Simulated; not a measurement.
Run report: Ge, band-structure calculation

The run: band-structure calculation of Ge (8 atoms in the cell). Method and program: DFT PBE, scalar-relativistic, plane waves, PAW, no spin polarisation.

The structure was made by a generator, so it may or may not be a known phase. Figures and captions count atoms from 1; the log counts them from 0 in places.

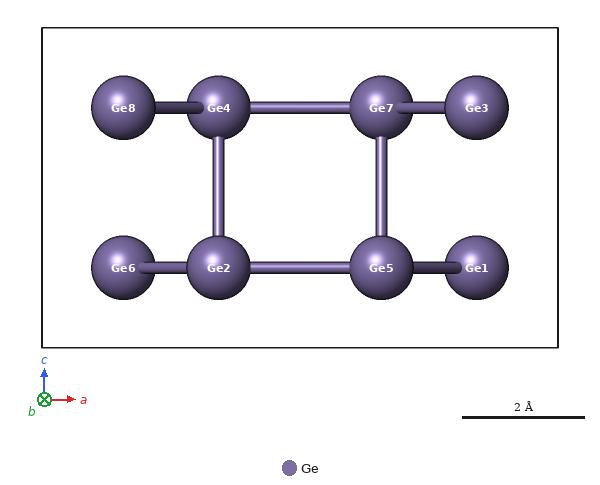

Figure 1. The input geometry (ball-and-stick view of the cell of the calculation, along the b axis; atoms are numbered from 1 in the order of the input). Near neighbours in the crystal (not all of them lie inside the picture): Ge has 5 Ge at 2.57 to 2.74 Å.

## Summary

| quantity | value |
| --- | --- |
| outcome | converged |
| space group (tolerance 0.01 Å) | Cmcm (63) |
| electrons treated | 112 |
| free energy | −34357.6924 eV |
| Fermi energy | 8.218 eV |
| gap on the k-point mesh | none (metallic) |
| pressure | 0.01 GPa |
| largest force (length of the vector) | 0.001 eV/Å |
| hardware | 1 thread of Arm Neoverse V1, 24 GiB of memory available, shared host |
| wall time | 6.7 min |
| peak memory | 1.8 GiB |

## Input
```yaml
crystal:
  lattice:
    - [8.4855808945, 0.0, 0.0]
    - [0.0, 4.0897571669, 0.0]
    - [0.0, 0.0, 5.261428627]
  atoms:
    - { symbol: Ge, position: [0.8421621433, 0.9074793602, 0.2500352843] }
    - { symbol: Ge, position: [0.3421621433, 0.4074793602, 0.2499647157] }
    - { symbol: Ge, position: [0.8421621433, 0.0925206398, 0.7500352843] }
    - { symbol: Ge, position: [0.3421621433, 0.5925206398, 0.7499647157] }
    - { symbol: Ge, position: [0.6578378567, 0.4074793602, 0.2500352843] }
    - { symbol: Ge, position: [0.1578378567, 0.9074793602, 0.2499647157] }
    - { symbol: Ge, position: [0.6578378567, 0.5925206398, 0.7500352843] }
    - { symbol: Ge, position: [0.1578378567, 0.0925206398, 0.7499647157] }
basis:
  ecutwfc: 420
kpoints:
  mp_grid: { grid: [6, 10, 8] }
  band_path:
    path:
      - [[0.0, 0.0, 0.0], [1.0, 0.0, 0.0], [1.0, 0.38385463, 0.0]]
      - [[0.0, 0.61614537, 0.0], [0.0, 0.0, 0.0], [0.0, 0.0, 0.5], [0.0, 0.61614537, 0.5]]
      - [[1.0, 0.38385463, 0.5], [1.0, 0.0, 0.5], [1.0, 0.0, 0.0]]
      - [[0.0, 0.0, 0.0], [0.5, 0.5, 0.0], [0.5, 0.5, 0.5], [0.0, 0.0, 0.5], [1.0, 0.0, 0.5]]
    npoints: 14
hamiltonian:
  xc: pbe
scf:
  occupations: { method: gaussian, width: 0.1 }
  n_extra_bands: 20
output:
  forces: true
  stress: true
  eigenvalues: true
  populations: true
  dos: { projected: true, de: 0.02, nscf_kmesh: { grid: [8, 12, 10] } }
  bader: true
  write_density: true
  write_potential: true
  elf: true
  volumetric_format: npy
```

Command:
```bash
dft run input.yaml --threads 1 --pin off --max-ram 2560MiB --backend cpu --events-out ev --progress --plain --runs-dir out
```

## Output
```
scf.n_extra_bands = 20 over 56 filled bands (N_el = 112.0): the run solves 76 bands
Engine: dft, aarch64-unknown-linux-gnu
Pseudopotentials: kind: paw
Pseudopotential: Ge, paw, valence charge 14, recommended cutoff 420 eV (normal), Ge.paw
Functional definition: PBE
  parameter kappa = 0.804
  parameter beta = 0.06672455060314922
  exchange = pbe_x(kappa = kappa, mu = beta*pi^2/3)
  correlation = pbe_c(beta = beta)
Crystal: 8 atoms, lattice volume = 182.592 Å³
Basis set: ecut = 420 eV, 3561 PW (Γ), exchange–correlation on 120×60×72 points (8 copies of the dense FFT grid, shifted against one another)
Bands: 76, of which v1, the nominal top of the filled ones, is band 56 counted from 1 (55 counted from 0)
Symmetry: 8 space group operations
Space group: Pbcn (ITA 60), of the structure as read, at distance tolerance 5.7e-5 Å
k-points: 120 of 480
Non-local potential: Ge, projectors of the file, l = 0: 2, l = 1: 2, l = 2: 3, l = 3: 1
PAW form: soft (Blöchl's): semilocal exchange-correlation on the pseudo side does not see the compensation charge
PAW one-centre angular grid: Ge, 590 points (default); XC on 64 Gauss nodes
Initial density: superposition of atomic densities (neutral atoms: chi_scale 0, normalization atom), corrected by the library's trained network
Initial wavefunctions: pseudopotential atomic-orbital guess
Functional: x = pbe(κ = 0.804, μ = 0.2195149727645171), c = pbe(β = 0.06672455060314922)
SCF iter   1: F=—  HF=-34357.695979 eV  |F-HF|=—  |Δ(HF+E_count)|=         —  Δρ=2.06e-3  dr2=7.93e-3  ethr=1.77e-3  ⟨swp⟩=5.2  Hψ=32628  notcnv=0  defer=334
preconditioner: auto → LDOS  [metal: Δε(μ)=0.024 eV  Ē_g=23.891 eV  σ=0.100 eV  W_gap=0.13  n_scr=52 (ndim 8)  ℏωp=29.1 eV  f_vac=0.073  D(μ)=2.83/eV (n_scr^D=12)  β→1.0]
SCF iter   2: F=—  HF=-34357.693458 eV  |F-HF|=—  |Δ(HF+E_count)|=   2.52e-3  Δρ=1.02e-3  dr2=2.39e-3  ethr=7.08e-6  ⟨swp⟩=2.0  Hψ=17281  notcnv=0  defer=517
SCF iter   3: F=—  HF=-34357.692459 eV  |F-HF|=—  |Δ(HF+E_count)|=   1.00e-3  Δρ=2.45e-4  dr2=1.24e-4  ethr=2.13e-6  ⟨swp⟩=2.0  Hψ=14257  notcnv=0  defer=517
SCF iter   4: F=—  HF=-34357.692399 eV  |F-HF|=—  |Δ(HF+E_count)|=   5.97e-5  Δρ=5.80e-5  dr2=6.83e-6  ethr=1.11e-7  ⟨swp⟩=2.0  Hψ=14246  notcnv=0  defer=517
SCF iter   5: F=—  HF=-34357.692404 eV  |F-HF|=—  |Δ(HF+E_count)|=   4.97e-6  Δρ=2.18e-5  dr2=6.36e-7  ethr=6.10e-9  ⟨swp⟩=2.0  Hψ=14257  notcnv=0  defer=517
SCF iter   6: F=-34357.692404 eV  HF=-34357.692404 eV  |F-HF|=3.85e-9  |Δ(HF+E_count)|=   4.19e-7  Δρ=4.17e-6  dr2=1.78e-8  ethr=8.93e-11  ⟨swp⟩=13.1  Hψ=66709  notcnv=0
SCF 1 converged in 6 iterations: F = -34357.692404 eV  dr2 = 1.78e-8
  Residual-converged pass: ⟨swp⟩=1.0  Hψ=9600  notcnv=0  max |occ|·‖R‖ = 7.1e-9 eV (tolerance 1.0e-8 eV)  dr2=1.78e-8  dr2_onsite=1.15e-8  max |Δocc| = 5.8e-11
  greatest PAW one-centre occupation: 0.998 electrons in one spin orbital (limit 2), on the Ge atom at site 5 (counted from 0), in its partial waves of l = 2
```

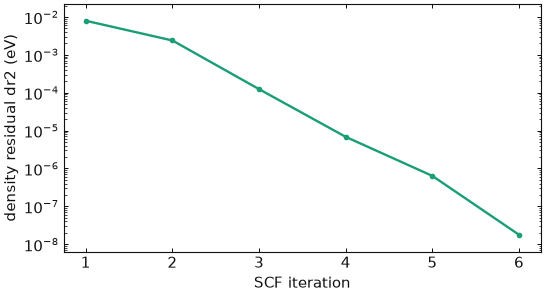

Figure 2. Convergence of the self-consistent field: density residual dr2 against the SCF iteration. The residual falls at every step.

```
NSCF: frozen V_eff on 158 k-points
NSCF: frozen V_eff on 210 k-points
SCF converged after 6 iterations
Free energy (F): -34357.692404 eV
Harris-Foulkes:  -34357.692404 eV  (|F-HF|=3.85e-9)
Internal energy: -34357.678143 eV  (E = F + TS)
E sigma→0 (E₀):  -34357.685273 eV
Entropy (-TS):   -0.014260 eV (-1.783 meV/atom)
Fermi energy:    8.218290 eV
--- Per-component energies (eV) ---
  E_band       = -1201.545055
  E_kinetic    = 882.363780
  E_local      = -19546.686924  (includes V_loc(G=0)·N_el)
  E_nonlocal   = 3332.043879
  E_hartree    = 8558.276762
  E_xc         = -602.158844
  E_vxc        = -513.052113  (∫ρ·V_xc dr)
  E_paw        = -16142.303510  (= ΣΔE_a)
  E_vpaw       = -2472.757479  (= ΣTr[D̂ρ^β])
  E_aug_tail   = 0.002433  (compensation charges beyond the density's cutoff)
  E_ewald      = -10839.215720
  E_smearing   = -0.014260  (= −TS)
  E_closure    = -0.000000  (closes the sum)
  Σ components = -34357.692404   (vs F -34357.692404, Δ=0.00e0)
--- Forces (eV/Å), atoms counted from 1 ---
  atom   1  Ge     0.00075106    -0.00028495    -0.00009789
  atom   2  Ge     0.00075106    -0.00028495     0.00009789
  atom   3  Ge     0.00075106     0.00028495    -0.00009789
  atom   4  Ge     0.00075106     0.00028495     0.00009789
  atom   5  Ge    -0.00075106    -0.00028495    -0.00009789
  atom   6  Ge    -0.00075106    -0.00028495     0.00009789
  atom   7  Ge    -0.00075106     0.00028495    -0.00009789
  atom   8  Ge    -0.00075106     0.00028495     0.00009789
  max |Σ_I F_I| component: 2.78e-17 eV/Å
--- Stress (GPa, compression-positive) ---
        0.009319       0.000000      -0.000000
        0.000000       0.006151      -0.000000
       -0.000000      -0.000000       0.008587
  P = ⅓ Tr σ = 0.0080 GPa (0.080 kbar)
--- Band table (eV; the first three rows and the last of 120) ---
  k-point 0: bands = ["-16.3935", "-16.3803", "-16.3723", "-16.3655", "-16.3624", "-16.3339", "-16.3334", "-16.3329", "-16.3315", "-16.2874", "-16.2865", "-16.2863", "-16.2829", "-16.2814", "-16.2700", "-16.2697", "-16.2668", "-16.2599", "-16.2511", "-16.2508", "-16.2393", "-16.2392", "-16.2364", "-16.2329", "-16.2322", "-16.2263", "-16.2160", "-16.2063", "-16.2057", "-16.2020", "-16.2005", "-16.1908", "-16.1606", "-16.1557", "-16.1552", "-16.1463", "-16.1350", "-16.1289", "-16.1140", "-16.1124", "-4.1374", "-3.0530", "-0.8668", "-0.1025", "1.0247", "2.6945", "2.9166", "3.1278", "4.1759", "5.0101", "5.7703", "6.0401", "6.2632", "6.6912", "7.8184", "8.0992", "8.1232", "8.8648", "9.9118", "10.7464", "11.2294", "11.4272", "11.6206", "12.2344", "13.0975", "13.1125", "13.4837", "14.1688", "14.2825", "14.7340", "14.8855", "14.8928", "15.4512", "15.5218", "15.9726", "16.4962"]
  k-point 1: bands = ["-16.3904", "-16.3787", "-16.3725", "-16.3658", "-16.3597", "-16.3339", "-16.3335", "-16.3315", "-16.3309", "-16.2998", "-16.2954", "-16.2847", "-16.2838", "-16.2785", "-16.2752", "-16.2715", "-16.2626", "-16.2594", "-16.2542", "-16.2464", "-16.2386", "-16.2352", "-16.2349", "-16.2335", "-16.2329", "-16.2284", "-16.2183", "-16.2035", "-16.2013", "-16.1990", "-16.1974", "-16.1925", "-16.1603", "-16.1556", "-16.1552", "-16.1460", "-16.1367", "-16.1297", "-16.1139", "-16.1126", "-4.0560", "-2.9714", "-0.7878", "-0.5207", "0.5941", "2.4037", "2.9956", "3.7061", "4.7703", "5.0857", "5.7260", "5.7434", "6.7044", "7.0893", "7.3456", "7.6623", "8.0620", "9.6590", "9.8924", "10.7305", "11.0117", "11.0791", "11.5664", "12.2896", "12.8108", "13.3666", "13.5452", "14.0342", "14.5835", "14.6677", "15.0373", "15.1838", "15.1885", "15.5310", "15.6936", "15.8947"]
  k-point 2: bands = ["-16.3811", "-16.3743", "-16.3728", "-16.3661", "-16.3517", "-16.3369", "-16.3336", "-16.3316", "-16.3222", "-16.3107", "-16.3060", "-16.2986", "-16.2881", "-16.2830", "-16.2796", "-16.2765", "-16.2756", "-16.2631", "-16.2508", "-16.2386", "-16.2345", "-16.2343", "-16.2341", "-16.2297", "-16.2258", "-16.2232", "-16.2186", "-16.1983", "-16.1972", "-16.1942", "-16.1932", "-16.1896", "-16.1617", "-16.1554", "-16.1553", "-16.1451", "-16.1426", "-16.1320", "-16.1137", "-16.1129", "-3.8123", "-2.7268", "-1.3307", "-0.5519", "-0.2294", "1.7490", "3.2321", "4.9913", "5.3093", "5.4635", "5.7280", "6.0822", "6.7012", "6.8012", "7.2472", "7.9109", "8.3890", "9.2206", "10.3920", "10.7056", "10.7925", "11.2270", "11.3486", "12.2001", "12.3450", "12.7658", "13.5991", "13.7200", "13.8068", "14.9362", "15.0765", "15.3754", "15.3972", "15.4924", "15.5359", "16.0172"]
  k-point 119: bands = ["-16.3468", "-16.3468", "-16.3468", "-16.3468", "-16.3441", "-16.3441", "-16.3441", "-16.3441", "-16.3042", "-16.3042", "-16.3042", "-16.3042", "-16.2986", "-16.2986", "-16.2986", "-16.2986", "-16.2632", "-16.2632", "-16.2632", "-16.2632", "-16.2325", "-16.2325", "-16.2325", "-16.2325", "-16.2009", "-16.2009", "-16.2009", "-16.2009", "-16.1838", "-16.1838", "-16.1838", "-16.1838", "-16.1578", "-16.1578", "-16.1578", "-16.1578", "-16.1475", "-16.1475", "-16.1475", "-16.1475", "-1.0661", "-1.0661", "-1.0661", "-1.0661", "0.2342", "0.2342", "0.2342", "0.2342", "5.2018", "5.2018", "5.2018", "5.2018", "6.9381", "6.9381", "6.9381", "6.9381", "10.4032", "10.4032", "10.4032", "10.4032", "11.4871", "11.4871", "11.4871", "11.4871", "13.9915", "13.9915", "13.9915", "13.9915", "14.2769", "14.2769", "14.2769", "14.2769", "17.6137", "17.6137", "17.6137", "17.6137"]
--- Löwdin populations: 8 sites ---
  site symbol       q [e]
     0     Ge     13.9733
     1     Ge     13.9733
     2     Ge     13.9733
     3     Ge     13.9733
     4     Ge     13.9733
     5     Ge     13.9733
     6     Ge     13.9733
     7     Ge     13.9733
  spilling = 0.001906 (of n_electrons = 112.000000)
--- Bader charges: 8 sites ---
  site symbol  charge [e]  shift [e]
     0     Ge      0.0000     0.0000
     1     Ge      0.0000     0.0000
     2     Ge      0.0000     0.0000
     3     Ge      0.0000     0.0000
     4     Ge      0.0000     0.0000
     5     Ge      0.0000     0.0000
     6     Ge      0.0000     0.0000
     7     Ge      0.0000     0.0000
  estimated error of the sums over rays = 1.9e-4 e
```

## File bader_charges.tsv
```
# site	symbol	x_ang	y_ang	z_ang	partial_charge_e	electrons	volume_ang3	relative_density_drop	shared_charge_e	partial_wave_shift_e
# quadrature_error_electrons = 1.9e-4
0	Ge	7.1462	3.7114	1.3155	0.00000	32.00000	22.82	-	0.00000	0.00000
1	Ge	2.9034	1.6665	1.3152	0.00000	32.00000	22.82	-	0.00000	0.00000
2	Ge	7.1462	0.3784	3.9463	0.00000	32.00000	22.82	-	0.00000	0.00000
3	Ge	2.9034	2.4233	3.9459	0.00000	32.00000	22.82	-	0.00000	0.00000
4	Ge	5.5821	1.6665	1.3155	0.00000	32.00000	22.82	-	0.00000	0.00000
5	Ge	1.3393	3.7114	1.3152	0.00000	32.00000	22.82	-	0.00000	0.00000
6	Ge	5.5821	2.4233	3.9463	0.00000	32.00000	22.82	-	0.00000	0.00000
7	Ge	1.3393	0.3784	3.9459	0.00000	32.00000	22.82	-	0.00000	0.00000
```

## File populations.tsv
```
# site	symbol	l	j	q
# orbitals = lowdin
# n_electrons = 112.000000
# spilling = 0.001906
0	Ge	0_4S	-	1.521919
0	Ge	1_4P	-	2.453794
0	Ge	2_3D	-	9.997606
1	Ge	0_4S	-	1.521919
1	Ge	1_4P	-	2.453794
1	Ge	2_3D	-	9.997606
2	Ge	0_4S	-	1.521919
2	Ge	1_4P	-	2.453794
2	Ge	2_3D	-	9.997606
3	Ge	0_4S	-	1.521919
3	Ge	1_4P	-	2.453794
3	Ge	2_3D	-	9.997606
4	Ge	0_4S	-	1.521919
4	Ge	1_4P	-	2.453794
4	Ge	2_3D	-	9.997606
5	Ge	0_4S	-	1.521919
5	Ge	1_4P	-	2.453794
5	Ge	2_3D	-	9.997606
6	Ge	0_4S	-	1.521919
6	Ge	1_4P	-	2.453794
6	Ge	2_3D	-	9.997606
7	Ge	0_4S	-	1.521919
7	Ge	1_4P	-	2.453794
7	Ge	2_3D	-	9.997606
```

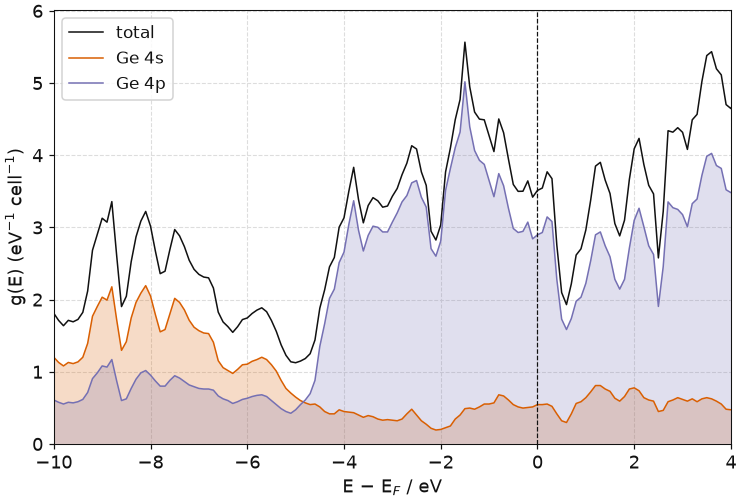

Figure 3. Density of states (projected on Löwdin-orthogonalised atomic shells), with energies from the Fermi level. There are states at the Fermi level: a metal at this level of theory.

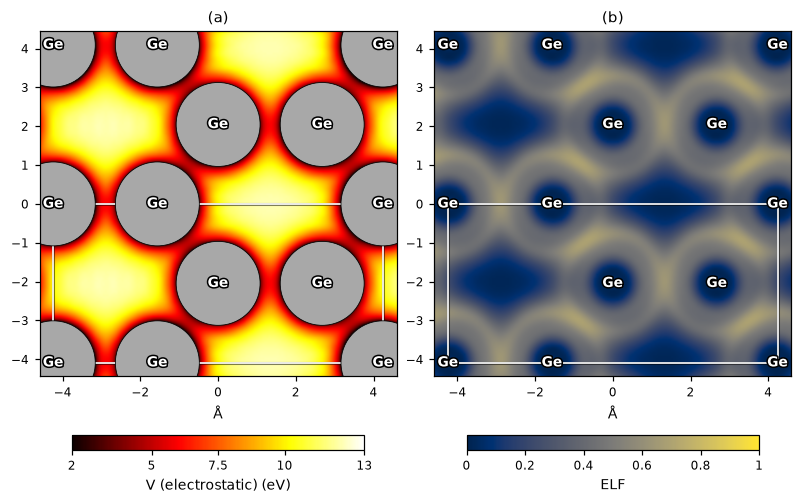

Figure 4. (a) electrostatic potential energy of an electron; (b) ELF on the (001) plane of the conventional cell. Grey discs, where drawn, cover atomic cores. Atoms in the plane: Ge. Ge–Ge (2.57 Å): the ELF peaks at about 0.70 between the atoms. Ge–Ge (2.68 Å): the ELF peaks at about 0.65 between the atoms. Outside the cores the potential energy rises away from the atoms and is highest about 2.3 Å from the nearest atoms; outside the discs it spans about 10 eV, and its zero is arbitrary. The fields are those of the smooth PAW valence density.

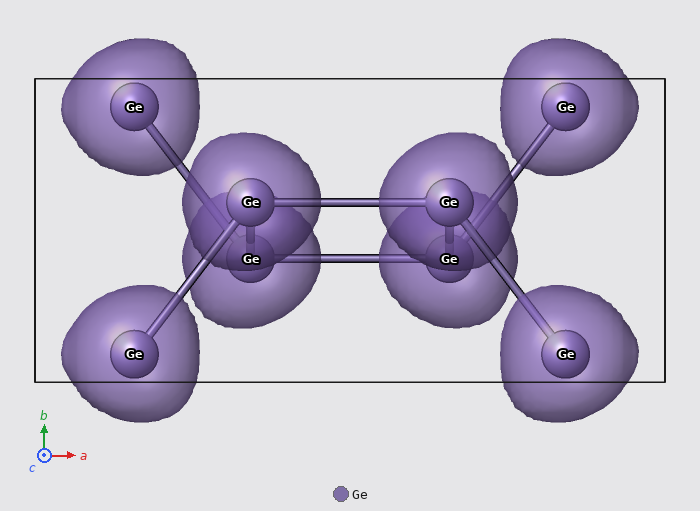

Figure 5. Isosurface of the valence electron density at 0.5 e/Å³ (purple), seen along the c axis. Sticks mark near contacts. The outline is the cell set on symmetry axes. At this value the density breaks into separate islands; it holds about 75 % of the electrons treated as valence (semicore included). It is pinched off along the Ge–Ge (2.57 Å), Ge–Ge (2.68 Å) and Ge–Ge (2.74 Å) contacts. On the grid the lowest density along these lines, outside the cores, is 0.4 e/Å³ (Ge–Ge, 2.57 Å), 0.28 e/Å³ (Ge–Ge, 2.68 Å) and 0.3 e/Å³ (Ge–Ge, 2.74 Å).
